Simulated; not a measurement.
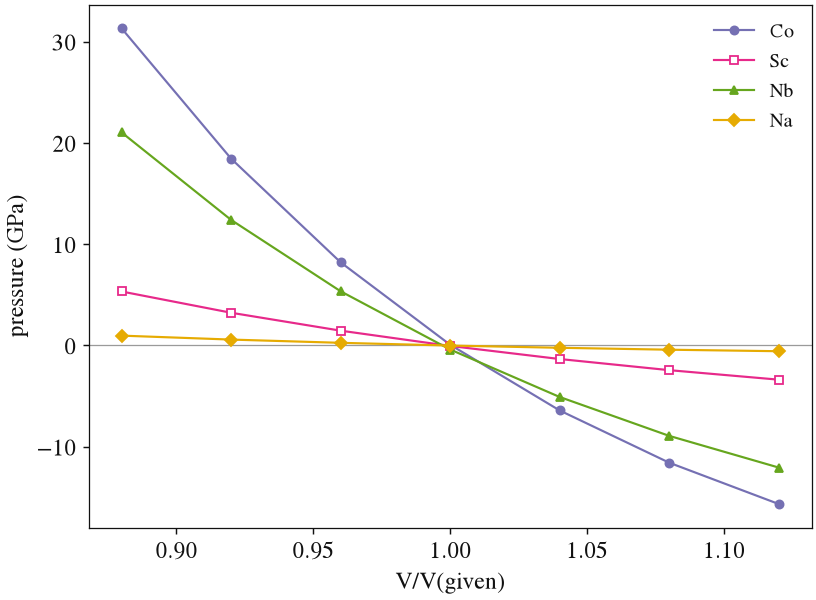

The figure shows the pressure against V/V(given), with one curve for each element, for Co, Na, Nb and Sc (all in space group Pm-3m (No. 221)).

How it was computed, with an electronic-structure code: plane-wave DFT, scalar-relativistic PAW made under PBE with cores redone for the functional, no dispersion; the given relaxed cell is scaled uniformly, energy at zero smearing counts from the unscaled cell, pressure at the given Fermi-Dirac smearing is positive in compression. Level: PBE, no spin polarisation.

- wave cutoff: 420 eV
- smearing width: 0.1 eV

Settings that differ: Co: k mesh 15×15×15; Sc: k mesh 12×12×12; Nb: k mesh 13×13×13; Na: k mesh 10×10×10; V(given) differs: Co 11.93 Å³/atom, Sc 26.29 Å³/atom, Nb 20.14 Å³/atom, Na 39.81 Å³/atom.

### Order the curves by fitted bulk modulus, smallest first.

Na 6, Sc 35, Nb 133, Co 185 GPa.

### For Co: what does the pressure do across the range?

It falls from 31.32 GPa at V/V(given) 0.88 to −15.66 GPa at 1.12, and changes sign near 1.00.

### For Sc: what does the pressure do across the range?

It falls from 5.33 GPa at V/V(given) 0.88 to −3.38 GPa at 1.12, and changes sign near 1.00.

Caveats: held non-magnetic: a magnetic state may lie lower (Co).

Timing: 28 timed runs behind this (PBE equation of state) took 0.98 to 3.6 s of wall time each (median 2.2 s), on one thread of Intel Xeon Platinum 8259CL (Skylake/Cascade Lake). Launch command: `dft run input.yaml --threads 1 --pin off --max-ram 3584MiB --backend cpu --events-out ev --progress --plain --runs-dir out`. The hosts were shared with other jobs. The program was a development build.
